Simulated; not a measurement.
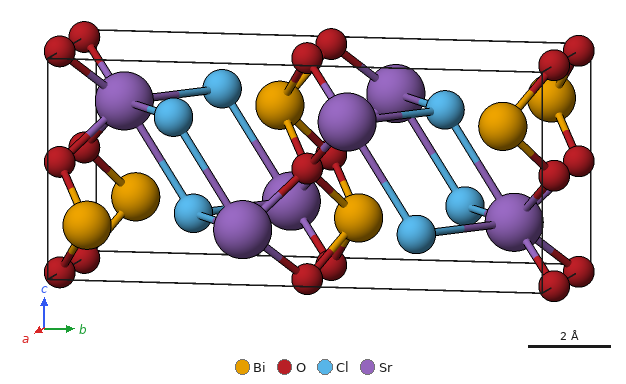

This ball-and-stick model is shown slightly off an axis. The conventional unit cell is outlined; an atom on or near a face, edge or corner is repeated at each equivalent position. Cell: a = 5.60 Å, b = 12.45 Å, c = 5.48 Å, α = 90.00°, β = 90.00°, γ = 90.00°.

Provenance: a generated cell, made by putting these elements into a known structure type (the compound may or may not exist in this form); not relaxed. The program was used for an electronic-structure calculation on it.

Question: Caption:

Answer: Composition: SrBiClO2. Space group: Cmcm (No. 63). Lattice: base-centred orthorhombic. The cell holds 20 atoms (4 Sr, 4 Bi, 4 Cl, 8 O), Z = 4. Each Bi atom is coordinated by four O at about 2.2 Å. O is linked to two Bi and two Sr in a distorted tetrahedral arrangement (about 2.2 Å to Bi, 2.4 Å to Sr). The neighbours of Cl are four Sr in a tetrahedral arrangement at about 3.2 to 3.4 Å. The coordination shell of Sr holds four O and four Cl (about 2.4 Å to O, 3.2 to 3.4 Å to Cl). With all bonds counted the structure is a three-dimensional framework. Leaving out the bonds to Sr, what remains is BiO2 chains along [001].

All computed values are from DFT, PAW plane waves, PBE. Settings: an energy cutoff of 420 eV, k-points about 0.25 Å⁻¹ apart, cold smearing of 0.017 eV, no spin polarisation.

Question: Is the electronic structure metallic or gapped?

Answer: An insulator at this level, with a gap of 3.53 eV on the k-mesh.

Question: What are the atomic charges by Bader's partition?

Answer: Sr +1.58 e; Bi +1.74 e; Cl -0.82 e; O -1.25 e.

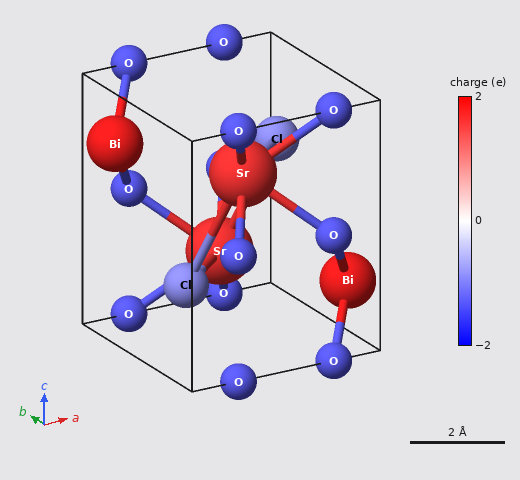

The atoms coloured by those charges. The run's cell of 10 atoms is drawn, so axes and origin can differ from the first picture.

Question: Does the calculation find this structure at rest?

Answer: No. The largest force is 1.30 eV/Å. The pressure is 7.6 GPa, so the cell would expand.

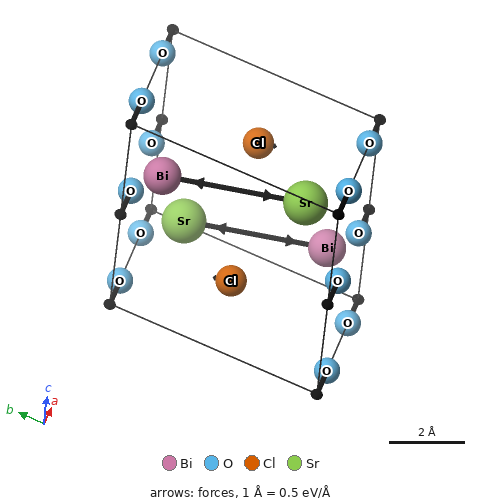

The forces as arrows. The run's cell of 10 atoms is drawn, so axes and origin can differ from the first picture.

Run time: the run behind this (10 atoms in its input) took 80 s on one thread (processor not recorded). The program was a development build.
